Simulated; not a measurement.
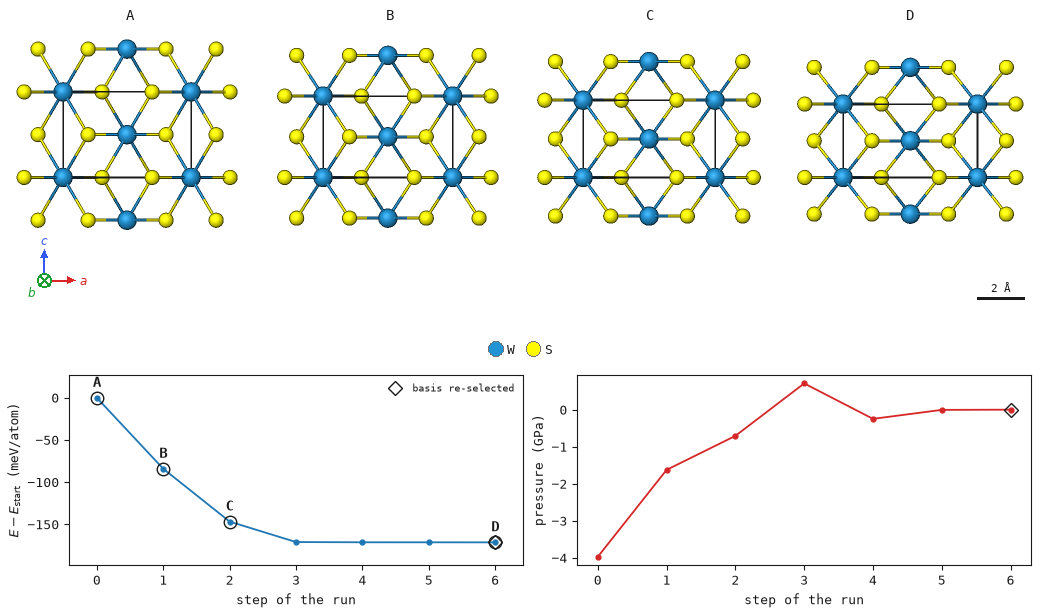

Frames of a relaxation of crystalline WS2 (built on the MgH2-136 type type), marked on the history of the run. Style: ball-and-stick. Shown: the cell of the calculation, along the b axis.

Computed with DFT, PBEsol, plane waves, PAW. Set-up: plane-wave cutoff 420 eV; k-point mesh 4 × 4 × 6; occupations fermi dirac; smearing width 0.03 eV; no spin polarisation; cell and atoms relaxed; force threshold 0.01 eV/Å; at most 120 steps.

> Describe the path.

The largest moves relative to the cell, 0.16 Å, are those of S atoms. W stays in place. The drawn cell changes as follows: a = b 5.545 → 5.823 Å (+5.0 %), c 3.707 → 3.179 Å (−14.2 %); the volume changes by −5.4 %. Some distances before and after: W–W 3.707 → 3.179 Å, S–W 2.387 → 2.349 Å, S–W 2.406 → 2.378 Å. Among the angles between lasting bonds that change: S–W–S 100.8° → 83.9°, W–S–W 100.8° → 83.9°, S–W–S 79.2° → 96.1°. The space group stays P4_2/mnm (No. 136). The energy falls by 171 meV per atom in 5 accepted moves (6 points after the start). The largest force component goes from 0.43 to 0.0008 eV/Å. The pressure goes from −3.97 to 0.01 GPa. The SCF was repeated once at an unchanged geometry on a basis and grid sized afresh for the cell, which shifted the energy by less than 0.05 meV per atom at most. Cost: 14 s on 2 threads of Arm Neoverse V2, on a shared host, peak memory 0.41 GiB. Energy changes below include the shifts from bases selected anew. From step 0 to 1: S atoms move most (0.07 Å), volume −2.5 %, energy −84.0 meV per atom. From step 1 to 2: S atoms move most (0.05 Å), volume −1.6 %, energy −62.5 meV per atom. From step 2 to 6: S atoms move most (0.04 Å), volume −1.4 %, energy −24.6 meV per atom.
